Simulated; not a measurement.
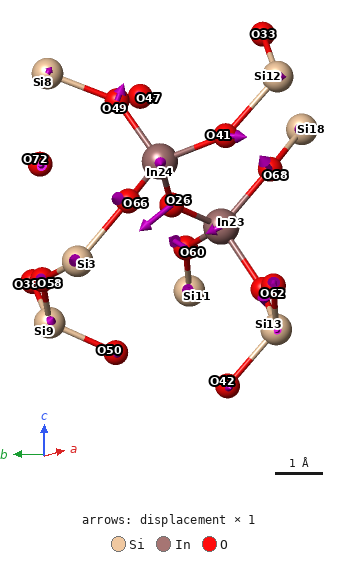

A relaxation of a defect cell of composition Si22In2O48 (cell charge −2). The starting structure is drawn; purple arrows show the displacements, at their true length.

A ball-and-stick model of the atoms within 4.2 Å of the atom that moves most (axes of the cell of the calculation, reduced to other axes (origin shifted)), seen from a free direction. Lengths and directions refer to the drawn axes.

The calculation used DFT, PBEsol, PAW, plane waves. Settings: plane-wave cutoff 420 eV; k-point mesh 1 × 1 × 1; mesh shifted by (0.25, 0.25, 0.25); no spin polarisation; atoms relaxed in a fixed cell; force threshold 0.03 eV/Å; at most 80 steps.

### What happened in the run?

The energy falls by 24.819 eV per cell of the calculation in 9 geometry steps. The largest force component goes from 21 to 0.012 eV/Å. The largest move is that of an O atom, 0.94 Å along [−1 1 −1]. By element the largest moves are O 0.94 Å, In 0.37 Å, Si 0.37 Å. The cell doesn't change. Some distances before and after: In–O 1.637 → 2.039 Å, In–O 1.589 → 1.985 Å, In–O 1.628 → 2.013 Å, In–O 1.615 → 1.999 Å. Bond angles that change, for instance: In–O–In 145.4° → 107.9°, Si–O–In 143.5° → 122.1°, Si–O–In 145.1° → 125.1°.

Limits of the set-up: the cell is charged, on a uniform background, and energies carry no finite-size correction.

Timing: the PBEsol relaxation behind this (72 atoms in its input) needed 20 s (wall time) on one NVIDIA GB300 GPU, with 8 threads of Arm Neoverse V2. Launch command: `dft run in.yaml --threads 8 --pin off --max-ram 76000MiB --runs-dir r --events-out ev --progress --plain --backend cuda --devices 0,`. The host was shared, so the time is rough. The program was a development build.
